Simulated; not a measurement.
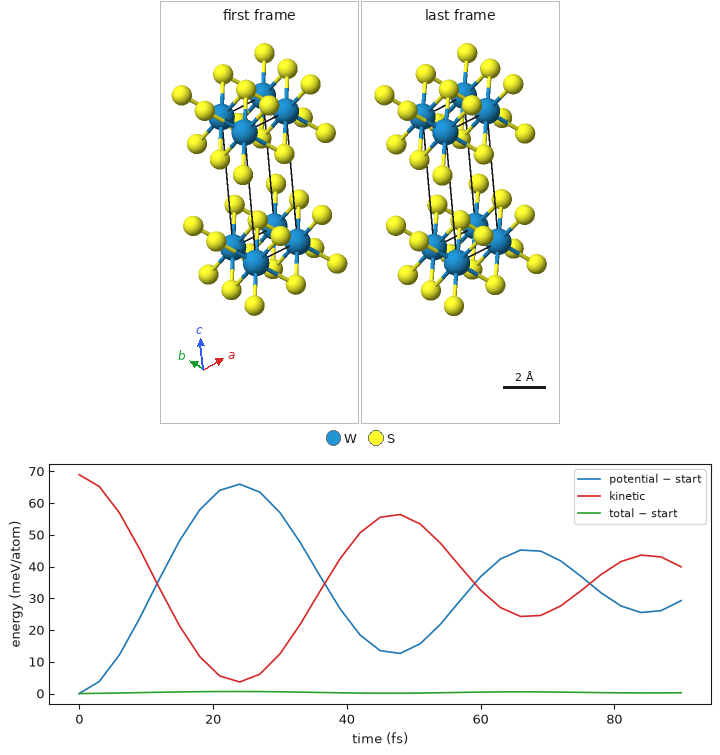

Molecular dynamics of a 3-atom cell of WS$_{2}$ (built on the CdCl2 (3R octahedral) bulk type), 90 fs long. The picture is a ball-and-stick view of the reduced simulation cell, seen slightly off an axis. Bonds to atoms that aren't drawn are left out. Lengths and directions refer to the drawn axes.

All numbers below come from DFT, r2SCAN, plane waves, PAW. Settings: plane-wave cutoff 500 eV; k-point mesh 6 × 6 × 6; Fermi-Dirac smearing 0.069 eV; constant energy (NVE); velocities drawn for 800 K; time step 3 fs.

Q: Is this trajectory numerically sound?

A: The total energy stays between 0 and 0.64 meV per atom of its start. A straight-line fit has a slope that amounts to −0.031 meV per atom over 90 fs (under 0.1 % of the mean kinetic energy), and the ripple about it is 1.1 % of the kinetic energy's fluctuation. With a drift under 2 % and a ripple under 7 %, the integration is accurate. Over the second half the temperature averages 454 K (spread ±119 K). The potential energy in the second half lies on average 30.1 meV per atom above the first frame.

Cost: 3.3 min on 4 threads of Intel(R) Xeon(R) Processor @ 2.50GHz (Skylake/Cascade Lake), on a shared host, peak memory 0.67 GiB.
